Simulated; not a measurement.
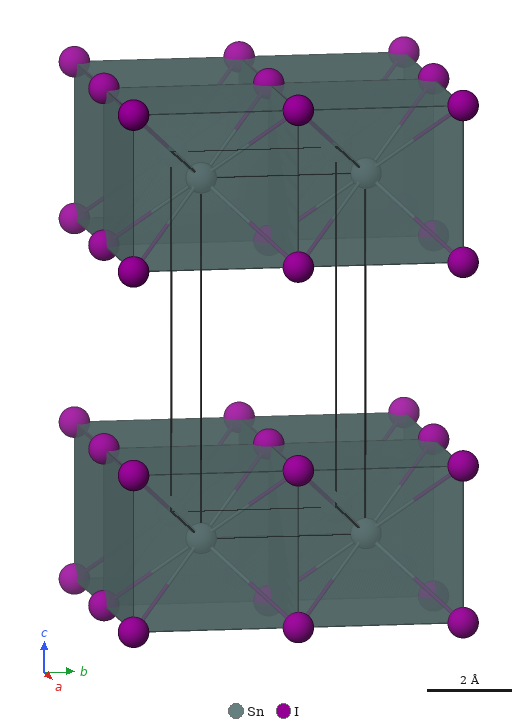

This polyhedral model is shown slightly off an axis. The wireframe shows the conventional unit cell. Some neighbours outside the box are added. Cell: a = 4.00 Å, b = 4.00 Å, c = 8.73 Å, α = 90.00°, β = 90.00°, γ = 90.00°.

The structure comes from a random cell made by a generator, so it need not be a real form of the compound. Earlier steps of the study may have refined or changed the cell and positions. It went into a calculation with the program.

### Caption:

The material is SnI2. It is primitive tetragonal, space group P4/mmm (No. 123). Atoms per cell: 3 (1 Sn, 2 I). The polyhedra are SnI8 cubes; they share edges and faces. The Sn atoms are each bonded to eight I in a cubic arrangement at about 3.4 Å. Each I atom has four Sn at about 3.4 Å around it. The contacts within bonding distance build SnI2 layers parallel to (001).

Theory: DFT PBE, scalar-relativistic, plane waves, PAW. Numerical settings: a cutoff energy of 420 eV, the zone sampled with 8×8×4 points, Gaussian smearing of 0.02 eV, no spin polarisation.

### Metal or not?

A semiconductor at this level, with a gap of 1.07 eV, indirect.

### What does a Bader analysis give?

Sn +0.94 e; I -0.47 e.

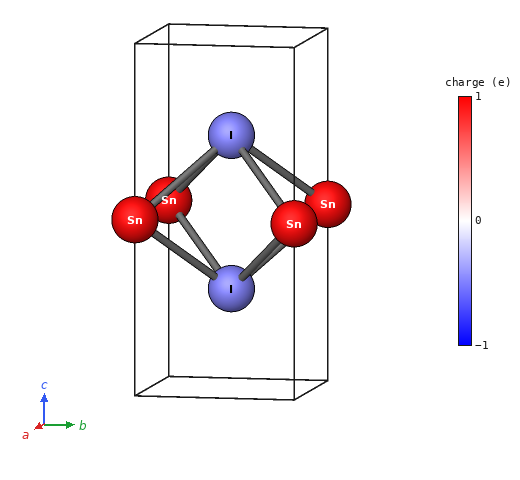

The atoms coloured by those charges. The run's cell of 3 atoms is drawn, so axes and origin can differ from the first picture.

### Are forces and stress small enough to call this relaxed?

Yes. All forces vanish to within 0.01 eV/Å. The pressure is 0.0 GPa, close to zero.

Timing: the PBE single point behind this (3 atoms in its input) needed 55 s (wall time) on one thread of Arm Neoverse V2, with a peak memory of 0.56 GiB. Command: `dft run input.yaml --threads 1 --pin off --max-ram 2048MiB --backend cpu --events-out ev --progress --plain --runs-dir out`. The host was shared, so the time is rough. The program was a development build.
